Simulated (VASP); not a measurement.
System: antifluorite-type K₂Te, space group Fm-3m, 3 atoms in the primitive cell, relaxed with r2SCAN; cubic a = 8.182 Å. Run without spin-orbit coupling: PBE, VASP PAW recommended PBE set, 6×6×6 k mesh, 520 eV cutoff, Fermi-Dirac smearing of 0.02 eV (VASP). Run with it: PBE, VASP PAW recommended PBE set, 6×6×6 k mesh, 520 eV cutoff, Gaussian smearing of 0.01 eV (VASP). Neither carries moments.

Without spin-orbit coupling the direct gaps are 3.97 eV at L and 2.23 eV at Γ.

Q: What does spin-orbit coupling change near the gap?

A: Without it a twofold level lies 0.711 eV above a single one. The coupling mixes them into three pairs, the lower two 0.324 and 1.028 eV under the top one. The vertical gap goes from 3.97 to 3.76 eV at L and from 2.23 to 2.03 eV at Γ. The smallest gap over all k points computed narrows from 2.18 eV (valence top at L, conduction bottom at Γ) to 1.97 eV.

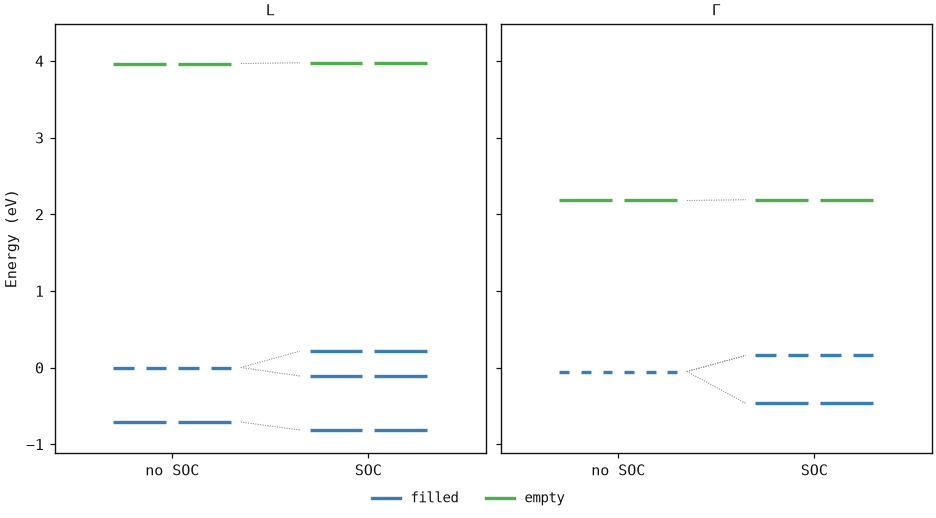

Levels at L and Γ, each bar one state with spin counted. Zero is the valence top without spin-orbit coupling, and the two sets are aligned on the mean of the six top valence states at L.

LDA, GGA and most meta-GGA functionals understate gaps. The cell was built by a generator and needn't be a form met in nature.

Run times: of two timed runs behind this (inputs of 3 atoms), the shorter took 98 s of wall time and the longer 8.1 min, on one MPI rank of Intel Xeon Platinum 8488C. For example: PBE single point, 98 s. Launch command of the longer: `mpirun -np 1 vasp_ncl`. The hosts were shared with other jobs, which can slow a run.
